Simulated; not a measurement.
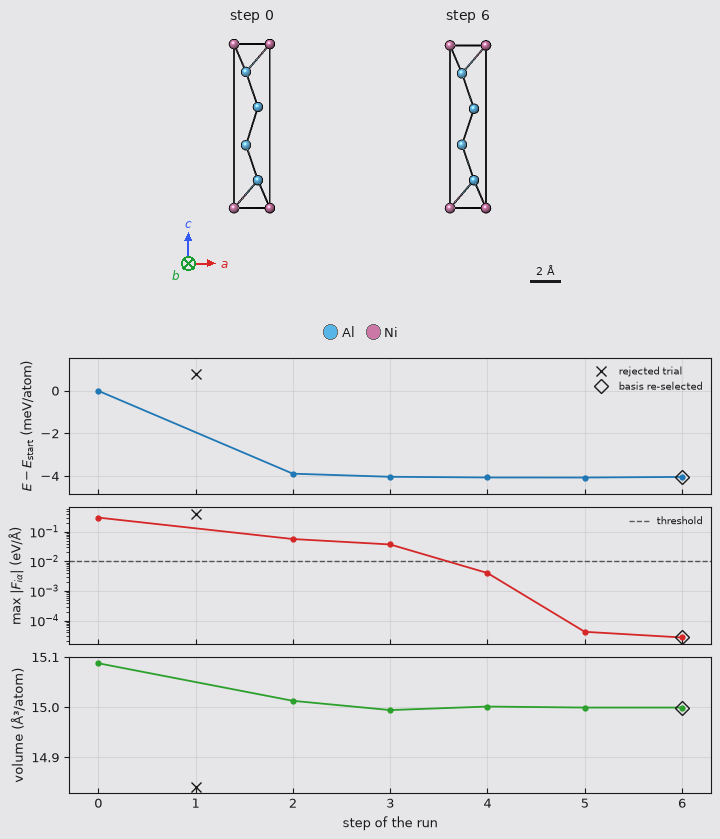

First and last geometry of a relaxation of solid Al₄Ni (a generated structure, set up in P-3m1), with the history of the run. A ball-and-stick model of the cell of the calculation, seen along the b axis.

These are results of an electronic-structure code, DFT PBE, scalar-relativistic, plane waves, PAW, not measurements.

Input
```yaml
crystal:
  lattice:
    - [2.8017864193, 0.0, 0.0]
    - [-1.4008932096, 2.4264182151, 0.0]
    - [0.0, 0.0, 11.096811309]
  atoms:
    - { symbol: Al, position: [0.3333333333, 0.6666666667, 0.8300497243] }
    - { symbol: Al, position: [0.3333333333, 0.6666666667, 0.3836273356] }
    - { symbol: Al, position: [0.6666666667, 0.3333333333, 0.1699502757] }
    - { symbol: Al, position: [0.6666666667, 0.3333333333, 0.6163726644] }
    - { symbol: Ni, position: [0.0, 0.0, 0.0] }
basis:
  ecutwfc: 420
kpoints:
  mp_grid: { grid: [18, 18, 4] }
hamiltonian:
  xc: pbe
scf:
  occupations: { method: gaussian, width: 0.1 }
output:
  forces: true
  stress: true
  eigenvalues: true
relax:
  adjacent_minimum: "off"
  f_tol: 0.01
  max_steps: 80
  cell: { stress_tol: 0.05 }
```

Launched with:
```bash
dft run input.yaml --threads 1 --pin off --max-ram 2560MiB --backend cpu --events-out ev --progress --plain --runs-dir out
```

> Read the history and describe the run.

It converged. The largest moves relative to the cell, 0.064 Å, are those of Al2 and Al4. Al4 goes along −c. Ni stays in place. The volume changes by −0.6 %, with a = b 2.802 → 2.805 Å (+0.1 %), c 11.097 → 11.003 Å (−0.8 %). Among the contacts that change: Al2–Al4 3.047 → 2.923 Å, Al1–Al4 2.870 → 2.894 Å. The space group stays P-3m1 (No. 164). The energy falls by 4.0 meV per atom in 4 accepted moves (6 points after the start). The largest force component goes from 0.3 to under 0.0001 eV/Å. Pressure: −0.07 GPa at the start and 0.00 GPa at the end. The line search rejected the trial step at point 1 of the run, counted from 0. The SCF was repeated once at an unchanged geometry on a basis and grid sized afresh for the cell, which shifted the energy by less than 0.05 meV per atom at most. The run took 2.9 min on 1 thread of Arm Neoverse N1, on a shared host, peak memory 0.46 GiB.

Limits of the set-up: an element that often carries a moment was run without spin polarisation.
